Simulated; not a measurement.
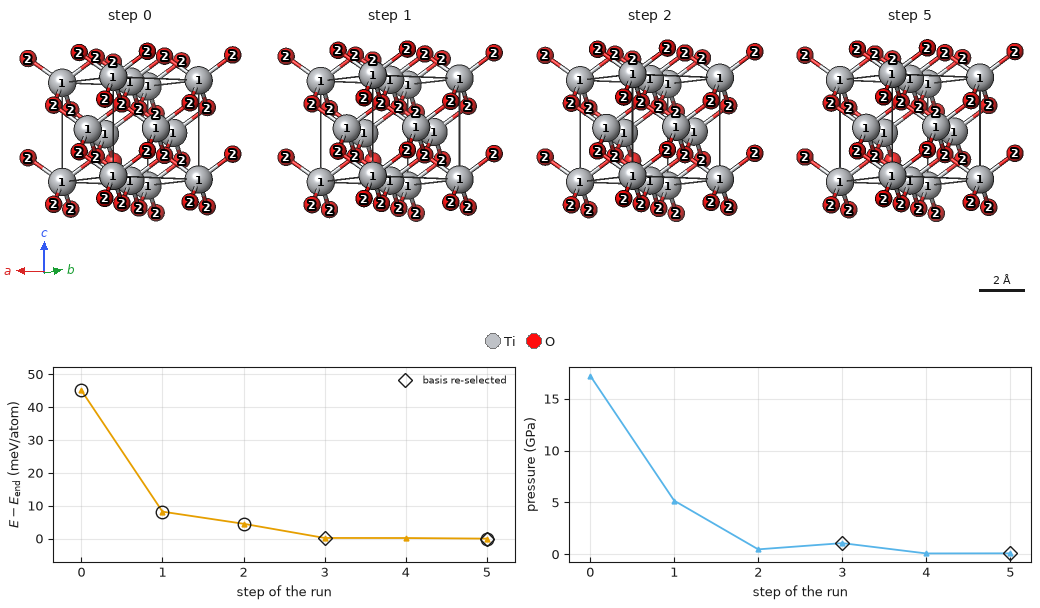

Frames of a relaxation of crystalline TiO (built on the zinc blende type) (coarse preliminary run), marked on the history of the run. Style: ball-and-stick. Shown: the conventional cell (4 times the calculation's cell), from a free direction. Lengths and directions refer to the drawn axes.

The calculation used DFT PBEsol, scalar-relativistic, plane waves, PAW. (plane-wave cutoff 420 eV; k-point mesh 8 × 8 × 8; occupations gaussian; smearing width 0.1 eV; collinear spin; cell and atoms relaxed; force threshold 0.05 eV/Å; at most 80 steps)

**Describe the path.**

The atoms keep their places relative to the cell (all moves are under 0.005 Å). The drawn cell changes as follows: a = b = c 4.463 → 4.579 Å (+2.6 %); the volume changes by +8.0 %. Near-neighbour distances that change, for instance: Ti1–Ti1 3.156 → 3.238 Å, Ti1–O2 1.933 → 1.983 Å. The space group stays F-43m (No. 216). After 3 accepted moves (5 points after the start) the energy has fallen by 45.1 meV per atom. All forces vanish by symmetry, so only the cell relaxes. Pressure: 17.24 GPa at the start and 0.10 GPa at the end. At 2 points the geometry stayed and the basis and grid were re-selected for the new cell (energy shift of 4.3 meV per atom at most each time). The run took 24 s on 1 thread of Intel(R) Xeon(R) Platinum 8259CL CPU @ 2.50GHz (Skylake/Cascade Lake) (shared host), peak memory 0.37 GiB. Energy changes below include the shifts from bases selected anew. From step 0 to 1: volume +5.1 %, energy −36.9 meV per atom. From step 1 to 2: volume +2.2 %, energy −3.7 meV per atom. From step 2 to 5: volume +0.5 %, energy −4.5 meV per atom.
